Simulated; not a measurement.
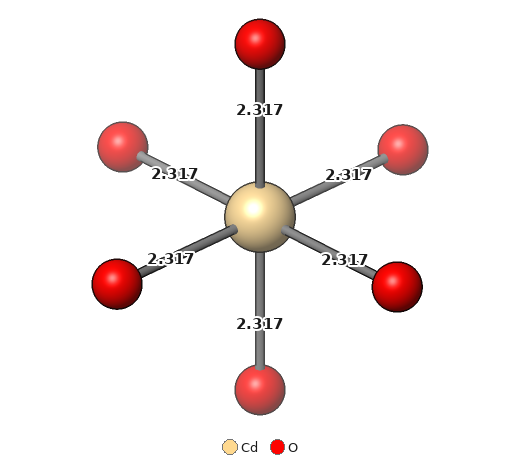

The surroundings of site Cd1 (at 0.000, 0.000, 0.000) in CdO (Fm-3m), with bond lengths in Å.

The cell is taken from the end point of a relaxation with DFT, LDA, plane waves, PAW; the starting structure was generated, so it need not be a known form of this composition.

```xyz
8
Lattice="4.6344 0.0000 0.0000 0.0000 4.6344 0.0000 0.0000 0.0000 4.6344" Properties=species:S:1:pos:R:3 pbc="T T T"
Cd    0.0000    0.0000    0.0000
O     2.3172    0.0000    0.0000
Cd    0.0000    2.3172    2.3172
O     2.3172    2.3172    2.3172
Cd    2.3172    0.0000    2.3172
O     0.0000    0.0000    2.3172
Cd    2.3172    2.3172    0.0000
O     0.0000    2.3172    0.0000
```

Bond valence s = exp((R0 − d)/b), R0 fitted to published crystal structures with b = 0.37 Å; R0 in Å: Cd2+–O 1.893.

Calculate the bond-valence sum of Cd1 from the bonds drawn.

6 × 0.318 = 1.91 v.u., against a formal valence of 2: a close match.

And over the whole structure?

```
site              x, y, z  formal valence  bond-valence sum  difference
 Cd1  0.000, 0.000, 0.000              +2              1.93       -0.07
  O1  0.500, 0.000, 0.000              −2              1.93       -0.07
```

These sums include all anions within 5 Å. The global instability index (root mean square of the differences over all atoms) is 0.07 v.u.: little strain. Cells relaxed with LDA tend to have short bonds, which raises the sums.

Run time: the LDA relaxation behind this (2 atoms in its input) took 2.1 s of wall time on 4 threads of Arm Neoverse V1, with a peak memory of 0.29 GiB. The command was `dft run input.yaml --threads 4 --pin off --max-ram 7372MiB --backend cpu --events-out ev --progress --plain --runs-dir out`. The host was shared, and the program was a development build.
